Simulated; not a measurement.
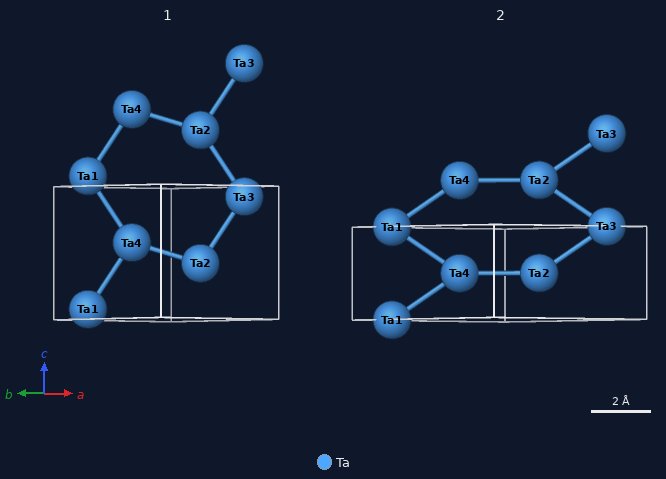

Two geometries of crystalline Ta (built on the alpha-gallium_64 type) (coarse preliminary run), drawn at one scale. One is the start of a relaxation, the other its converged end. The picture is a ball-and-stick view of the cell of the calculation, repeated 1 × 1 × 2 with one cell outlined, seen from a free direction.

These are results of DFT r2SCAN, scalar-relativistic, plane waves, PAW, not measurements. (plane-wave cutoff 500 eV; k-point mesh 4 × 4 × 4; occupations gaussian; smearing width 0.1 eV; no spin polarisation; cell and atoms relaxed; force threshold 0.04 eV/Å; at most 70 steps)

Which geometry has the lower energy?

Structure 2 is the relaxed one. Case: alpha-gallium type (Cmce, No. 64). Over 12 accepted moves (13 points after the start) the energy falls by 1200 meV per atom. Largest force component: 2 eV/Å at the start, 0.019 eV/Å at the end. The pressure goes from 19.61 to 0.22 GPa. At 1 point the geometry stayed and the basis and grid were re-selected for the new cell (energy shift of 3.0 meV per atom at most each time). The largest moves relative to the cell, 0.30 Å, are those of Ta1, Ta2, Ta3 and Ta4. Ta3 goes roughly along [1 −1 3]. The volume changes by −3.8 %, with a = b 4.439 → 5.540 Å (+24.8 %), c 4.517 → 3.153 Å (−30.2 %), γ 118.9° → 129.2°. Some distances before and after: Ta1–Ta1 4.517 → 3.153 Å, Ta1–Ta2 3.728 → 2.850 Å, Ta1–Ta3 2.795 → 3.304 Å, Ta1–Ta3 (another image) 2.438 → 2.708 Å. New near contacts form: Ta1–Ta2 (3.73 → 2.85 Å), Ta3–Ta4 (3.73 → 2.85 Å). Among the angles between lasting bonds that change: Ta4–Ta1–Ta4 113.1° → 68.9°, Ta3–Ta1–Ta4 106.5° → 145.6°, Ta2–Ta1–Ta4 118.2° → 108.2°. The space group (tolerance 0.01 Å) goes from Cmce (No. 64) to Fmmm (No. 69). The run took about 110 core-seconds on a shared host.
